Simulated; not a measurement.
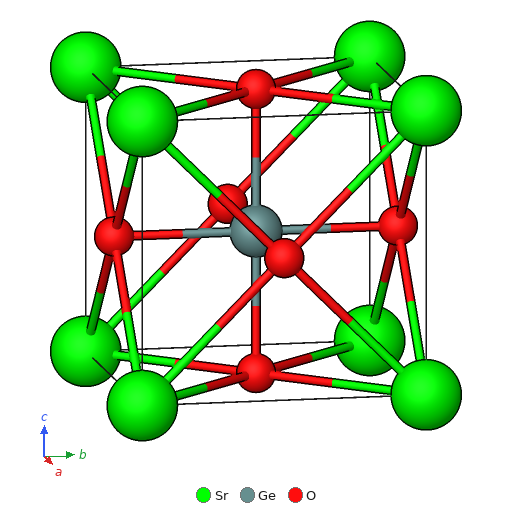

System: SrGeO₃, space group Pm-3m (No. 221) (cell built by us, not taken from a database). The picture shows the cell.

The given structure:
```xyz
5
Lattice="3.8033 0.0000 0.0000 0.0000 3.8033 0.0000 0.0000 0.0000 3.8033" Properties=species:S:1:pos:R:3 pbc="T T T"
Sr    0.0000    0.0000    0.0000
Ge    1.9017    1.9017    1.9017
O     1.9017    0.0000    1.9017
O     1.9017    1.9017    0.0000
O     0.0000    1.9017    1.9017
```

Method: Born effective charges by linear response at the zone centre, in units of the proton charge, Cartesian axes of the given cell; DFT, PBEsol, plane waves, PAW. Level: PBEsol, no spin polarisation.

| setting | value |
| --- | --- |
| periodic directions | 3 |
| potentials | PAW |
| wave cutoff | 420 eV |
| k mesh | 6×6×6 |

What does the calculation give for the mean Born effective charge of each atom? The cases: Sr; Ge; O 1; O 2; O 3.

The largest in size is that of Ge, 4.56 e, and the charges add up to 0.00 e. O 1, O 2 and O 3 are equally anisotropic; for O 1: its diagonal components run from −3.77 to −1.69 e.

```json
{"atom": "Sr", "mean Born effective charge (e)": "2.59", "Born charge xx (e)": "2.590", "Born charge zz (e)": "2.590"}
{"atom": "Ge", "mean Born effective charge (e)": "4.56", "Born charge xx (e)": "4.559", "Born charge zz (e)": "4.559"}
{"atom": "O 1", "mean Born effective charge (e)": "-2.38", "Born charge xx (e)": "-1.689", "Born charge zz (e)": "-1.689"}
{"atom": "O 2", "mean Born effective charge (e)": "-2.38", "Born charge xx (e)": "-1.689", "Born charge zz (e)": "-3.770"}
{"atom": "O 3", "mean Born effective charge (e)": "-2.38", "Born charge xx (e)": "-3.770", "Born charge zz (e)": "-1.689"}
```

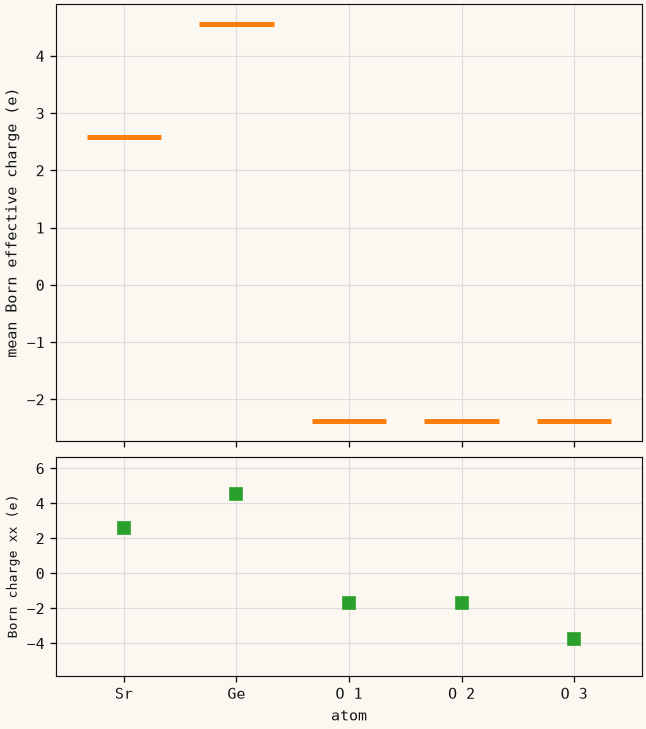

Note: empty bands loosely converged; response not fully shown to be converged on the k mesh; reference bands not vouched for.

The PBEsol phonon run behind this took 40 s of wall time on one NVIDIA H100 GPU, with 2 threads of AMD EPYC 7R13 (Zen 3). The host was shared, and the program was a development build.
